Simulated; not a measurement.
**CuO: a changed input and its effect**

System: CuO (P-6m2, 2 atoms in the cell).
Method of the first run: Kohn-Sham DFT of a periodic cell, PBE, NC, no spin polarisation.

The structure was built on a prototype by a generator; it need not be a known phase. Text and figures count atoms from 1; the logs count them from 0 in places.

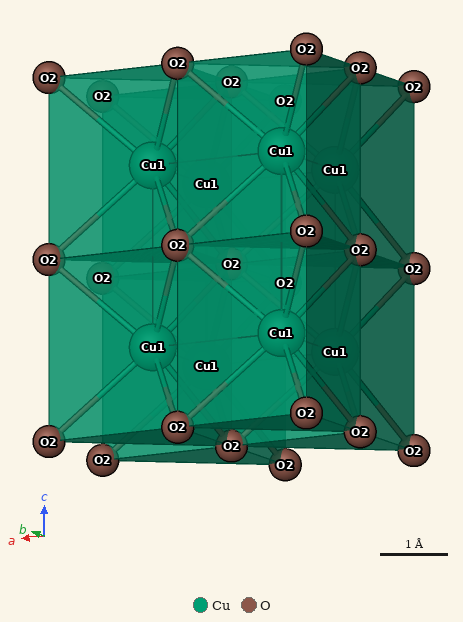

The structure (polyhedral view of the cell of the calculation, seen at an oblique angle; polyhedra are completed across the faces of the cell; atoms are numbered from 1 in the order of the input).

## Input, the first run
```yaml
crystal:
  lattice:
    - [2.83632511, 0.0, 0.0]
    - [-1.41816255, 2.4563296, 0.0]
    - [0.0, 0.0, 2.76811278]
  atoms:
    - { symbol: Cu, position: [0.0, 0.0, 0.0] }
    - { symbol: O, position: [0.6666666667, 0.3333333333, 0.5] }
hamiltonian:
  xc: pbe
  pseudopotentials: { kind: nc }
kpoints:
  mp_grid: { grid: [11, 11, 10] }
scf:
  occupations: { method: fermi_dirac, width: 0.05 }
output:
  forces: true
  stress: true
  eigenvalues: true
```

Command:
```bash
dft run input.yaml --threads 2 --pin off --max-ram 5632MiB --backend cpu --events-out ev --progress --plain --runs-dir out
```

Hardware: 2 threads of Arm Neoverse V1, 24 GiB of memory available, shared host.

## Output, shortened to warnings, some set-up lines, iterations and results (the first run)
```
Basis set: ecut = 1251.723767 eV, 1953 PW (Γ), exchange–correlation on 72×72×64 points (8 copies of the dense FFT grid, shifted against one another)
Symmetry: 12 space group operations
k-points: 96 of 1210 (time reversal used)
Initial density: superposition of atomic densities (chi_scale 0.1, normalization cell, long waves kept (reshape's long-wave potential 0.00 eV rms))
[...]
SCF iter   1: F=—  HF=-5625.976467 eV  |F-HF|=—  |Δ(HF+E_count)|=         —  Δρ=1.00e-1  dr2=8.18e-1  ethr=3.10e-3  ⟨swp⟩=5.0  Hψ=7337  notcnv=0
SCF iter   2: F=—  HF=-5625.855023 eV  |F-HF|=—  |Δ(HF+E_count)|=   1.21e-1  Δρ=4.37e-2  dr2=1.94e-1  ethr=3.10e-3  ⟨swp⟩=2.6  Hψ=3131  notcnv=0
SCF iter   3: F=—  HF=-5625.829291 eV  |F-HF|=—  |Δ(HF+E_count)|=   2.57e-2  Δρ=2.43e-2  dr2=3.72e-2  ethr=7.76e-4  ⟨swp⟩=2.4  Hψ=2733  notcnv=0
SCF iter   4: F=—  HF=-5625.824693 eV  |F-HF|=—  |Δ(HF+E_count)|=   4.60e-3  Δρ=7.67e-3  dr2=3.05e-3  ethr=1.49e-4  ⟨swp⟩=2.0  Hψ=2929  notcnv=0
SCF iter   5: F=—  HF=-5625.824474 eV  |F-HF|=—  |Δ(HF+E_count)|=   2.19e-4  Δρ=1.67e-3  dr2=9.50e-5  ethr=1.22e-5  ⟨swp⟩=2.6  Hψ=2853  notcnv=0
SCF iter   6: F=—  HF=-5625.824513 eV  |F-HF|=—  |Δ(HF+E_count)|=   3.88e-5  Δρ=2.86e-4  dr2=3.75e-6  ethr=3.80e-7  ⟨swp⟩=2.3  Hψ=2162  notcnv=0
SCF iter   7: F=-5625.824515 eV  HF=-5625.824515 eV  |F-HF|=7.60e-8  |Δ(HF+E_count)|=   2.27e-6  Δρ=4.26e-5  dr2=6.43e-8  ethr=4.00e-10  ⟨swp⟩=4.6  Hψ=7833  notcnv=0
SCF 1 converged in 7 iterations: F = -5625.824515 eV  dr2 = 6.43e-8
SCF converged after 7 iterations
Free energy (F): -5625.824515 eV
Harris-Foulkes:  -5625.824515 eV  (|F-HF|=7.60e-8)
Internal energy: -5625.800517 eV  (E = F + TS)
E sigma→0 (E₀):  -5625.812516 eV
Entropy (-TS):   -0.023998 eV (-11.999 meV/atom)
Fermi energy:    12.928665 eV
--- Per-component energies (eV) ---
  E_band       = -394.926478
  E_kinetic    = 2691.179470
  E_local      = -4849.523946  (includes V_loc(G=0)·N_el)
  E_nonlocal   = -996.600112
  E_hartree    = 1772.480711
  E_xc         = -761.498395
  E_vxc        = -784.946393  (∫ρ·V_xc dr)
  E_ewald      = -3481.838246
  E_smearing   = -0.023998  (= −TS)
  E_closure    = -0.000000  (closes the sum)
  Σ components = -5625.824515   (vs F -5625.824515, Δ=0.00e0)
--- Forces (eV/Å), atoms counted from 1 ---
  atom   1  Cu     0.00000000    -0.00000000    -0.00000000
  atom   2  O     -0.00000000     0.00000000    -0.00000000
  max |Σ_I F_I| component: 2.22e-16 eV/Å
--- Stress (GPa, compression-positive) ---
        2.842955       0.000000      -0.000000
        0.000000       2.842955       0.000000
       -0.000000       0.000000      -7.510609
  P = ⅓ Tr σ = -0.6082 GPa (-6.082 kbar)
```

The input of the second run differs as follows (lines with − go, lines with + come):
```diff
-  pseudopotentials: { kind: nc }
+  pseudopotentials: { kind: paw }
-  mp_grid: { grid: [11, 11, 10] }
+  mp_grid: { grid: [5, 5, 4] }
```

Predict how the results change.

The total energies belong to different models, so their difference says nothing on which is more stable or more accurate. The pressure goes from −0.61 to −0.41 GPa. The SCF takes 6 iterations against 7. The default cutoff goes from 1251.7 to 420 eV with the change. The irreducible k-points go from 96 to 15. The plane waves at Γ go from 1953 to 405. The two runs start from different initial densities, which also moves the count.

## Output, shortened to warnings, some set-up lines, iterations and results (the second run)
```
Basis set: ecut = 420 eV, 405 PW (Γ), exchange–correlation on 40×40×40 points (8 copies of the dense FFT grid, shifted against one another)
Symmetry: 12 space group operations
k-points: 15 of 100 (time reversal used)
Initial density: superposition of atomic densities (neutral atoms: chi_scale 0, normalization atom), corrected by the library's trained network
[...]
SCF iter   1: F=—  HF=-7190.544717 eV  |F-HF|=—  |Δ(HF+E_count)|=         —  Δρ=9.08e-3  dr2=4.40e-3  ethr=1.77e-3  ⟨swp⟩=5.5  Hψ=1096  notcnv=0
SCF iter   2: F=—  HF=-7190.543672 eV  |F-HF|=—  |Δ(HF+E_count)|=   1.04e-3  Δρ=3.23e-3  dr2=5.92e-4  ethr=1.76e-5  ⟨swp⟩=1.9  Hψ=467  notcnv=0
SCF iter   3: F=—  HF=-7190.543604 eV  |F-HF|=—  |Δ(HF+E_count)|=   6.87e-5  Δρ=2.56e-4  dr2=7.12e-6  ethr=2.37e-6  ⟨swp⟩=2.3  Hψ=315  notcnv=0
SCF iter   4: F=—  HF=-7190.543600 eV  |F-HF|=—  |Δ(HF+E_count)|=   4.00e-6  Δρ=1.05e-4  dr2=1.10e-6  ethr=2.85e-8  ⟨swp⟩=2.0  Hψ=370  notcnv=0
SCF iter   5: F=-7190.543599 eV  HF=-7190.543599 eV  |F-HF|=2.64e-9  |Δ(HF+E_count)|=   1.86e-7  Δρ=1.58e-5  dr2=2.09e-8  ethr=4.38e-9  ⟨swp⟩=2.1  Hψ=375  notcnv=0
SCF iter   6: F=-7190.543599 eV  HF=-7190.543599 eV  |F-HF|=7.96e-10  |Δ(HF+E_count)|=   1.06e-8  Δρ=2.85e-6  dr2=3.92e-10  ethr=8.36e-11  ⟨swp⟩=2.1  Hψ=810  notcnv=0
SCF 1 converged in 6 iterations: F = -7190.543599 eV  dr2 = 3.92e-10
SCF converged after 6 iterations
Free energy (F): -7190.543599 eV
Harris-Foulkes:  -7190.543599 eV  (|F-HF|=7.96e-10)
Internal energy: -7190.516534 eV  (E = F + TS)
E sigma→0 (E₀):  -7190.530067 eV
Entropy (-TS):   -0.027066 eV (-13.533 meV/atom)
Fermi energy:    12.564310 eV
--- Per-component energies (eV) ---
  E_band       = -402.835644
  E_kinetic    = 469.925111
  E_local      = -4657.706199  (includes V_loc(G=0)·N_el)
  E_nonlocal   = 443.361044
  E_hartree    = 2019.886556
  E_xc         = -161.188144
  E_vxc        = -206.904644  (∫ρ·V_xc dr)
  E_paw        = -1822.959065  (= ΣΔE_a)
  E_vpaw       = -491.286721  (= ΣTr[D̂ρ^β])
  E_aug_tail   = 0.002410  (compensation charges beyond the density's cutoff)
  E_ewald      = -3481.838246
  E_smearing   = -0.027066  (= −TS)
  E_closure    = -0.000000  (closes the sum)
  Σ components = -7190.543599   (vs F -7190.543599, Δ=0.00e0)
--- Forces (eV/Å), atoms counted from 1 ---
  atom   1  Cu    -0.00000000    -0.00000000     0.00000000
  atom   2  O     -0.00000000     0.00000000    -0.00000000
  max |Σ_I F_I| component: 1.02e-16 eV/Å
--- Stress (GPa, compression-positive) ---
        3.375515       0.000000      -0.000000
        0.000000       3.375515       0.000000
       -0.000000       0.000000      -7.967532
  P = ⅓ Tr σ = -0.4055 GPa (-4.055 kbar)
```

## The two runs side by side

| quantity | the first run | the second run |
| --- | --- | --- |
| outcome | converged | converged |
| free energy per atom (eV) | −2812.9123 | −3595.2718 |
| energy per atom, smearing taken to zero (eV) | −2812.9063 | −3595.2650 |
| gap on the mesh (eV) | 0.00 | 0.00 |
| pressure (GPa) | −0.61 | −0.41 |
| largest force (eV/Å) | 0.000 | 0.000 |
| SCF iterations | 7 | 6 |
| irreducible k-points | 96 | 15 |
| plane waves at Γ | 1953 | 405 |

For both runs: The run has no spin polarisation, so a magnetic state may lie lower. For the second run: The k-point mesh may be coarse for a cell of this size, so the results may not be converged.

Time and hardware: of two timed runs behind this (PBE single point; inputs of 2 atoms), the shorter took 0.49 s of wall time and the longer 6.2 s, on 2 threads of Arm Neoverse V1. The machines were shared, and the program was a development build.
